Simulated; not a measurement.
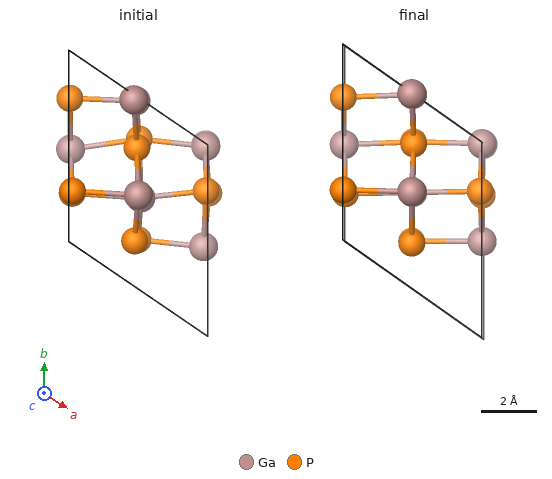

The structure of crystalline GaP (built on the LiH-225 type type) before (left) and after (right) a relaxation, at one scale.

A ball-and-stick model of the cell of the calculation, reduced to other axes, seen along the c axis. Lengths and directions refer to the drawn axes.

Case: shaken.

Method: DFT, PBEsol, plane waves, PAW.

Input
```yaml
crystal:
  lattice:
    - [0.138409814, 5.1587794164, 5.063097966]
    - [5.2189489908, 0.1113544377, 5.0901533422]
    - [5.1957625788, 5.1626483807, 0.1345408497]
  atoms:
    - { symbol: Ga, position: [-0.0232658295, 0.0074567645, 0.0079927576] }
    - { symbol: P, position: [0.2367200558, 0.2132781774, 0.2797933788] }
    - { symbol: Ga, position: [-0.0182540485, 0.0258290976, 0.4913590487] }
    - { symbol: P, position: [0.2658178628, 0.24582697, 0.7665252392] }
    - { symbol: Ga, position: [0.021976007, 0.5148732352, -0.0333765552] }
    - { symbol: P, position: [0.2538897727, 0.7231060406, 0.2506596302] }
    - { symbol: Ga, position: [-0.001374133, 0.5109402872, 0.4763176586] }
    - { symbol: P, position: [0.2527723506, 0.7433024122, 0.7583568312] }
    - { symbol: Ga, position: [0.4873551371, 0.0145233045, -0.0001003989] }
    - { symbol: P, position: [0.7681553141, 0.266670483, 0.243593775] }
    - { symbol: Ga, position: [0.4968332755, 0.0276233207, 0.5045870411] }
    - { symbol: P, position: [0.7317155548, 0.247654507, 0.7449089433] }
    - { symbol: Ga, position: [0.5189160083, 0.5092736311, -0.0094412294] }
    - { symbol: P, position: [0.7678095712, 0.7355882519, 0.2403061332] }
    - { symbol: Ga, position: [0.4768125284, 0.5463404481, 0.4838205143] }
    - { symbol: P, position: [0.7400365184, 0.7617221912, 0.7645942871] }
kpoints:
  mp_grid: { grid: [4, 4, 4] }
hamiltonian:
  xc: pbesol
scf:
  occupations: { method: fermi_dirac, width: 0.05 }
relax:
  f_tol: 0.01
  cell: {}
  max_steps: 120
output:
  write_density: true
  write_potential: true
  elf: true
  volumetric_format: npy
```

Summarise the run.

Over 13 accepted moves (20 points after the start) the energy falls by 1.002 eV per cell of the calculation. Largest force component: 1.7 eV/Å at the start, 0.0087 eV/Å at the end. The pressure goes from 3.14 to 0.02 GPa. The line search rejected the trial steps at points 3, 5, 7, 11, 13, 17 of the run, counted from 0. The SCF was repeated once at an unchanged geometry on a basis and grid sized afresh for the cell, which shifted the energy by 0.7 meV per cell of the calculation at most. Ga15 moves most relative to the cell: 0.25 Å roughly along [1 2 0]. Largest moves by element: Ga 0.25 Å, P 0.23 Å. The volume changes by +0.6 %, with a 7.062 → 7.143 Å (+1.1 %), b 7.076 → 7.233 Å (+2.2 %), c 7.230 → 7.168 Å (−0.9 %), α 91.1° → 89.9°, β 118.3° → 119.3°, γ 119.1° → 120.2°. Some distances before and after: P2–Ga13 2.898 → 2.607 Å, P4–Ga7 2.852 → 2.592 Å, Ga11–P14 2.864 → 2.605 Å, P2–Ga3 2.232 → 2.488 Å. Among the angles between lasting bonds that change: P4–Ga15–P14 163.8° → 180.0°, Ga5–P2–Ga11 161.9° → 177.3°, P2–Ga5–P16 165.4° → 180.0°. The space group (tolerance 0.01 Å) goes from P1 (No. 1) to P2_1/c (No. 14).

Timing: the PBEsol relaxation behind this (16 atoms in its input) took 90 s on one NVIDIA H100 GPU, with 2 threads of AMD EPYC 7R13 (Zen 3). The host was shared, so the time is rough. The program was a development build.
